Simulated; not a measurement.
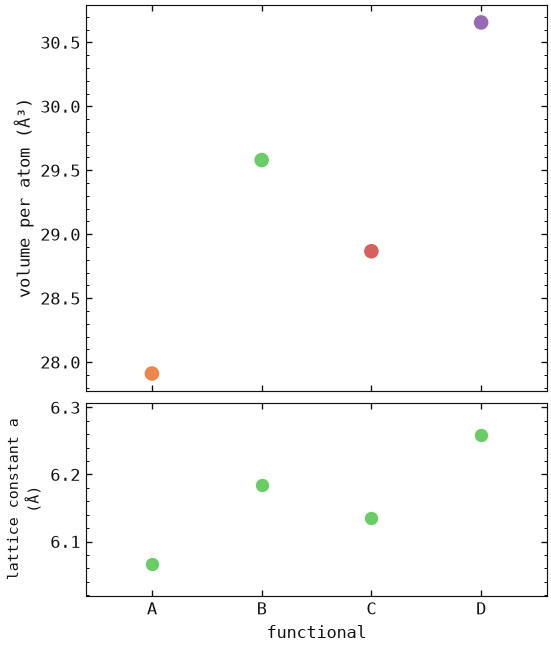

Plotted: volume per atom by functional, with the lattice constant a below, for HgSe. The labels are replaced by letters. In alphabetical order the cases are: LDA; PBE; PBEsol; r2SCAN.

Computed with an electronic-structure code: relaxed lattice of one prototype by several density functionals, zero stress, symmetry kept, spin-unpolarised plane waves. All runs: no spin-orbit coupling.

```csv
setting,value
prototype,zincblende
atoms in cell,2
periodic directions,3
```

Q: Which letter stands for which functional?

A: A: LDA (27.9 Å³); B: r2SCAN (29.6 Å³); C: PBEsol (28.9 Å³); D: PBE (30.7 Å³).

Time and hardware: 4 timed runs behind this (inputs of 2 atoms) needed 3.1 to 9.7 s of wall time each, on 4 threads of Arm Neoverse V1. The hosts were shared with other jobs. The program was a development build.
